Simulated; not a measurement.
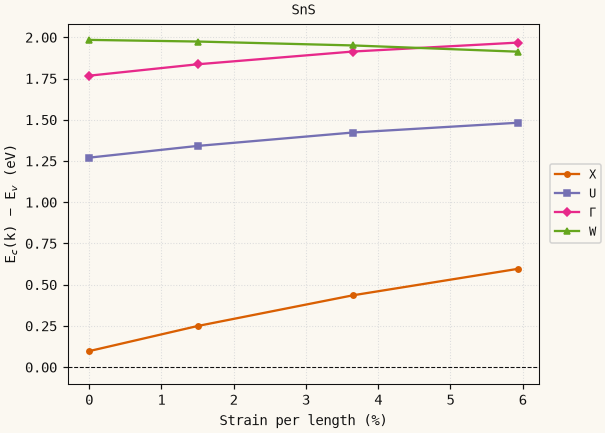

Lowest conduction level at each named k point, counted from the valence-band top at W. The names follow the standardised cell of this lattice; in reduced coordinates of the cell that was run, X is (−0.5, −0.5, 0), U is (−0.375, −0.375, 0.25) and W is (−0.5, −0.25, 0.25).

System: zincblende SnS, space group F-43m (No. 216), 2 atoms in the primitive cell, relaxed with r2SCAN; unstrained, cubic a = 6.480 Å. All lengths are scaled by the strain listed; symmetry fixes the atoms. Points keep the names and reduced coordinates of the unstrained primitive cell. Computed with an electronic-structure code: PBE, built-in PAW set, no spin polarisation, no spin-orbit coupling, 8×8×8 k mesh, 420 eV cutoff.

### How does each level move from 0 % to +5.93 %?

X rises by 0.50 eV, U rises by 0.21 eV, Γ rises by 0.20 eV and W falls by 0.07 eV.

### Which of these conduction levels is lowest, and does that change?

The lowest is the one at X, over the whole range, so among these points the gap stays indirect.

### How fast do the levels move with strain?

Straight lines through the points have slopes of +84 at X, +36 at U, +34 at Γ and −12 at W (meV for each 1 % of strain).

The values:
```
 strain  X (eV)  U (eV)  Γ (eV)  W (eV)
    0 %    0.10    1.27    1.77    1.98
 +1.5 %    0.25    1.34    1.84    1.97
+3.65 %    0.44    1.42    1.91    1.95
+5.93 %    0.60    1.48    1.97    1.91
```

Spin-orbit coupling is left out, which matters for Sn. LDA, GGA and most meta-GGA functionals understate gaps. The usual form of SnS is layered orthorhombic.

Timing: 4 timed runs behind this (PBE single point; inputs of 2 atoms) needed 2.1 to 3 s of wall time each, on 2 to 4 threads (processor not recorded). The program was a development build.
